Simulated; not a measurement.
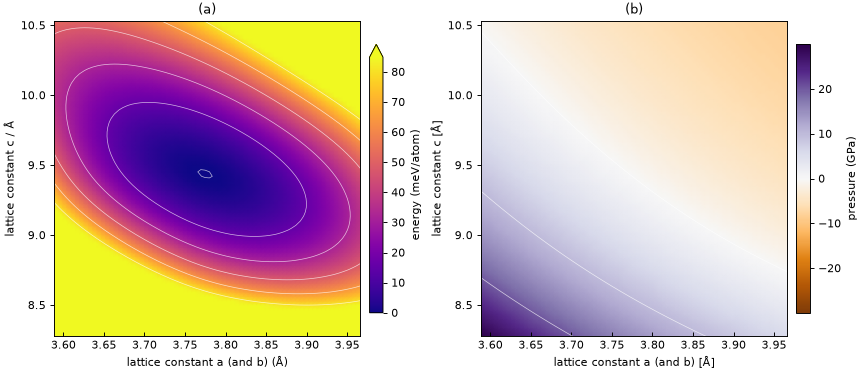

GdAg2 (I4/mmm, No. 139; 3 atoms in the cell). The energy is mapped over the lattice constants a and c of the conventional cell. First axis: lattice constant a (and b). Second axis: lattice constant c. Nothing is relaxed (fractional coordinates fixed). The grid has 5 × 5 points. All energies are given in meV/atom relative to the lowest grid point. Open f shells are treated without U or spin-orbit coupling. Method: DFT PBE, scalar-relativistic, plane waves, PAW. Settings: cutoff 420 eV, k-mesh 14×14×14, gaussian smearing 0.15 eV, spin-polarised.

Panel (a) is the energy and panel (b) the computed pressure on the same grid.

Drawn: a smooth colour map with a few white contour lines, one colour for all values above the top of the scale. Between grid points the surface is interpolated.

### How does the pressure vary over the map, and what is it at the lowest grid point?

It runs from −8.2 GPa at lattice constant a (and b) = 3.966 Å, lattice constant c = 10.53 Å to 30.0 GPa at lattice constant a (and b) = 3.588 Å, lattice constant c = 8.28 Å. At the lowest grid point, lattice constant a (and b) = 3.777 Å, lattice constant c = 9.40 Å, it is 0.0 GPa.

| lattice constant c ↓, lattice constant a (and b) → | 3.588 | 3.683 | 3.777 | 3.872 | 3.966 |
| --- | --- | --- | --- | --- | --- |
| 10.53 | −0.5 | −3.4 | −5.6 | −7.1 | −8.2 |
| 9.97 | 3.3 | −0.5 | −3.4 | −5.6 | −7.1 |
| 9.40 | 8.9 | 3.9 | 0.0 | −2.8 | −4.9 |
| 8.84 | 17.2 | 10.7 | 5.7 | 1.9 | −1.0 |
| 8.28 | 30.0 | 21.5 | 14.9 | 9.7 | 5.8 |

Cost: the run behind this (3 atoms in its input) needed 14 min (wall time) on 4 threads of Arm Neoverse V1. Launch command: `dft run input.yaml --threads 4 --pin off --max-ram 10240MiB --backend cpu --events-out ev --progress --plain --runs-dir out`. The host was shared with other jobs. The program was a development build.
